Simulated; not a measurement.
ZrSi3O8

The calculation's input:

```
crystal:
  lattice:
    - [3.4697053212, 0.0, 0.0]
    - [0.0, 5.8136477286, 0.0]
    - [0.0, 0.0, 5.7462840727]
  atoms:
    - { symbol: Zr, position: [0.0, 0.0, 0.0220004624] }
    - { symbol: Si, position: [0.5, 0.2525720133, 0.4418807464] }
    - { symbol: O, position: [0.5, 0.0, 0.6093529988] }
    - { symbol: O, position: [0.5, 0.0, 0.2036123611] }
    - { symbol: O, position: [0.0, 0.2656605487, 0.3430553872] }
    - { symbol: O, position: [0.0, 0.2945889051, 0.8838231679] }
    - { symbol: Si, position: [0.0, 0.5, 0.0788983185] }
    - { symbol: Si, position: [0.5, 0.7474279867, 0.4418807464] }
    - { symbol: O, position: [0.5, 0.5, 0.5856399592] }
    - { symbol: O, position: [0.5, 0.5, 0.1629772969] }
    - { symbol: O, position: [0.0, 0.7343394513, 0.3430553872] }
    - { symbol: O, position: [0.0, 0.7054110949, 0.8838231679] }
kpoints:
  mp_grid: { grid: [4, 4, 4] }
  band_path:
    path:
      - [0.0, 0.0, 0.0]
      - [0.5, 0.0, 0.0]
      - [0.5, 0.5, 0.0]
      - [0.0, 0.5, 0.0]
      - [0.0, 0.0, 0.5]
      - [0.5, 0.0, 0.5]
      - [0.5, 0.5, 0.5]
      - [0.0, 0.5, 0.5]
    npoints: 1
hamiltonian:
  xc: hse06
scf:
  occupations: { method: fixed }
  n_extra_bands: 7
output:
  forces: true
  stress: true
  eigenvalues: true
  write_density: true
  write_potential: true
  elf: true
  volumetric_format: npy
```

Below, planes, directions and counts refer to the conventional cell (a = 3.47 Å, b = 5.81 Å, c = 5.75 Å, α = 90.00°, β = 90.00°, γ = 90.00°).

Space group Pmm2; a cell that goes back to a database of computed crystals (as listed there, or changed since), not necessarily the ambient phase; started from the tetragonal host prototype, which need not be the ambient phase; not relaxed (largest force 0.3 eV/Å).

Theory: DFT, HSE06, plane waves, PAW.

In a PAW calculation such maps are meaningful between the atoms, not at the nuclei.

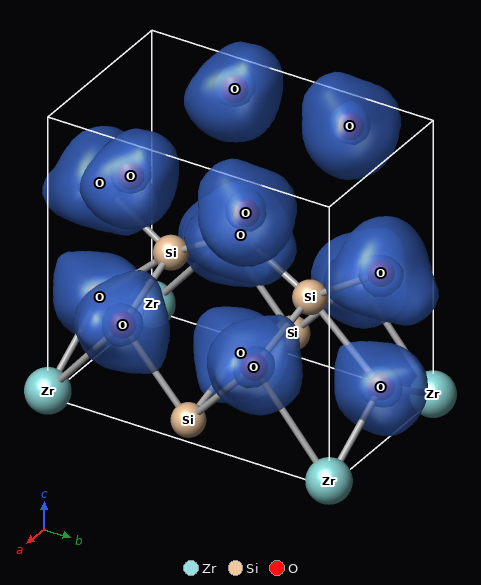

Figure 1. Isosurface of the ELF at 0.7 (blue), seen at an oblique angle. Core shells and regions of very low density are left out. Sticks mark near contacts.

**Identify the bonds, lone pairs and shells in this picture.**

The ELF exceeds this value in seven regions on O in which the atom's valence shell and bonds are merged and one region wrapped around O (its valence shell), counted in one cell of 12 atoms. Any copies at cell faces, edges or corners count once. Profiles from the grid: Si–O (1.64 Å): the ELF peaks at about 0.85 between the atoms. Zr–O (1.89 Å): the ELF peaks at about 0.80 in the valence shell of O, 0.5 Å from its nucleus, and drops to about 0.30 between the two atoms.

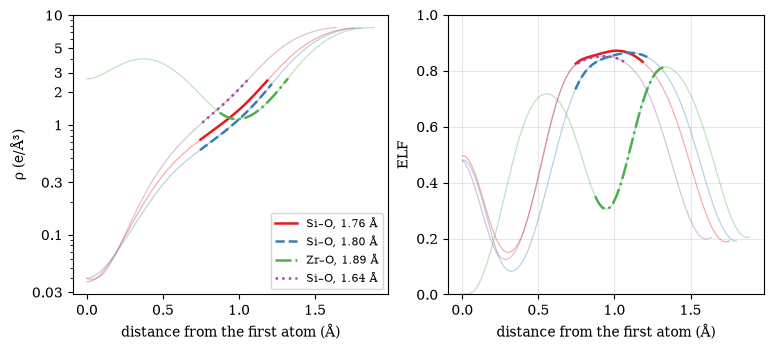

Figure 2. Valence pseudo-density and ELF along straight lines between neighbouring atoms. Thin, pale parts lie inside the atomic spheres.

**What can be read from the curves?**

Si–O (1.76 Å): ρ at the midpoint is about 1 e/Å³; the ELF peaks at about 0.85 between the atoms.
Si–O (1.80 Å): ρ at the midpoint is about 0.86 e/Å³; the ELF peaks at about 0.85 between the atoms.
Zr–O (1.89 Å): ρ is about 1.1 e/Å³ halfway; the ELF peaks at about 0.80 in the valence shell of O, 0.5 Å from its nucleus, and drops to about 0.30 between the two atoms.
Si–O (1.64 Å): the density is about 1.2 e/Å³ at the midpoint; the ELF peaks at about 0.85 between the atoms.

**Does the calculation give a band gap?**

It is gapped, with a Kohn–Sham gap of 5.5 eV on the k-point mesh (the band edges may lie off the mesh, which would make the gap smaller).

The HSE06 single point behind this (12 atoms in its input) needed 68 s of wall time on one NVIDIA H100 GPU, with 2 threads of AMD EPYC 7R13 (Zen 3). The machine was shared with other jobs. The program was a development build.
